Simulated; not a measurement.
**Ta$_{3}$N$_{2}$: density, localisation and related maps**

Input

```
crystal:
  lattice:
    - [2.9404600573, 0.0, 0.0]
    - [-1.4702300287, 2.5465131085, 0.0]
    - [0.0, 0.0, 8.614738823]
  atoms:
    - { symbol: Ta, position: [0.0, 0.0, 0.3372365857] }
    - { symbol: Ta, position: [0.0, 0.0, 0.6627634143] }
    - { symbol: Ta, position: [0.0, 0.0, 0.0] }
    - { symbol: "N", position: [0.6666666667, 0.3333333333, 0.8350342015] }
    - { symbol: "N", position: [0.6666666667, 0.3333333333, 0.1649657985] }
basis:
  ecutwfc: 420
kpoints:
  mp_grid: { grid: [12, 12, 6] }
hamiltonian:
  xc: pbe
scf:
  occupations: { method: gaussian, width: 0.1 }
output:
  forces: true
  stress: true
  eigenvalues: true
  write_density: true
  write_potential: true
  elf: true
  volumetric_format: npy
relax:
  adjacent_minimum: "off"
  f_tol: 0.01
  max_steps: 80
  cell: { stress_tol: 0.05 }
```

Run with:

```sh
dft run input.yaml --threads 1 --pin off --max-ram 2560MiB --backend cpu --events-out ev --progress --plain --runs-dir out
```

Below, planes, directions and counts refer to the conventional cell (a = 2.94 Å, b = 2.94 Å, c = 8.59 Å, α = 90.00°, β = 90.00°, γ = 120.00°).

The fields are those of the relaxed geometry.

Space group P-6m2; a structure generated by program, which may or may not match a known phase; computed without spin polarisation.

Theory: DFT PBE, scalar-relativistic, plane waves, PAW.

The density is the valence pseudo-density of a PAW calculation; it isn't the true density close to the nuclei.

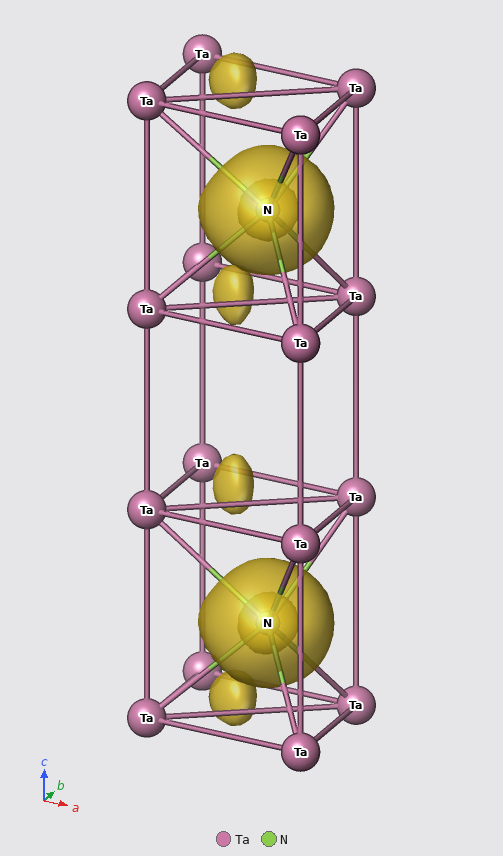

Figure 1. Isosurface of the ELF at 0.65 (yellow), seen slightly off an axis. Core shells and regions of very low density are left out. Sticks mark near contacts.

### What do the ELF domains correspond to?

At this value the surface marks out two regions wrapped around N (the valence shell of each) and three pockets between the atoms, centred on no nucleus (multi-centre or interstitial), counted in one cell of 5 atoms. Regions shared between cells count once. Along the contacts the grid gives the following. Ta–N (2.22 Å): the ELF peaks at about 0.80 in the valence shell of N, 0.7 Å from its nucleus, and is about 0.20 at the midpoint: no localised pair shows between them. Ta–Ta (2.79 Å): the ELF is about 0.45 at the midpoint.

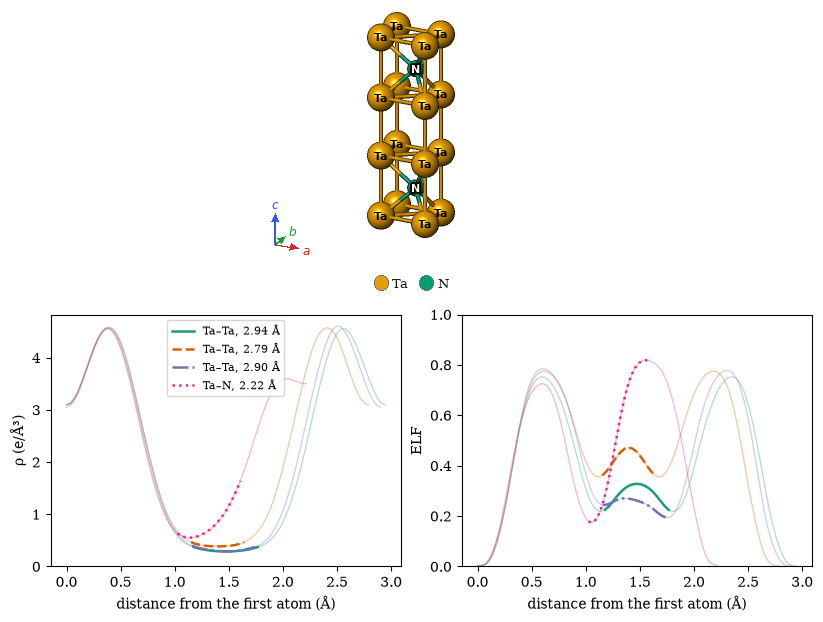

Figure 2. Valence electron density and electron localisation function along straight lines between neighbouring atoms. Thin, pale parts lie inside the atomic spheres. The structure is drawn too.

### Compare the contacts.

Ta–Ta (2.94 Å): ρ is about 0.29 e/Å³ halfway; the ELF is about 0.35 at the midpoint.
Ta–Ta (2.79 Å): the density is about 0.38 e/Å³ at the midpoint; the ELF is about 0.45 at the midpoint.
Ta–Ta (2.90 Å): ρ at the midpoint is about 0.29 e/Å³; the ELF is about 0.25 at the midpoint (no shared electron pair shows on this line).
Ta–N (2.22 Å): ρ is about 0.56 e/Å³ halfway; the ELF peaks at about 0.80 in the valence shell of N, 0.7 Å from its nucleus, and is about 0.20 at the midpoint: no shared electron pair shows on this line.

### Does the calculation make it a metal, or give it a gap?

It has no gap at the Fermi level in this calculation; for some compounds with open d or f shells that is a failure of the functional, or of the magnetic order tried, and not a property.

Run time: the PBE cell relaxation behind this (5 atoms in its input) needed 2.5 min of wall time on one thread of Arm Neoverse N1, with a peak memory of 0.39 GiB. The host was shared with other jobs. The program was a development build.
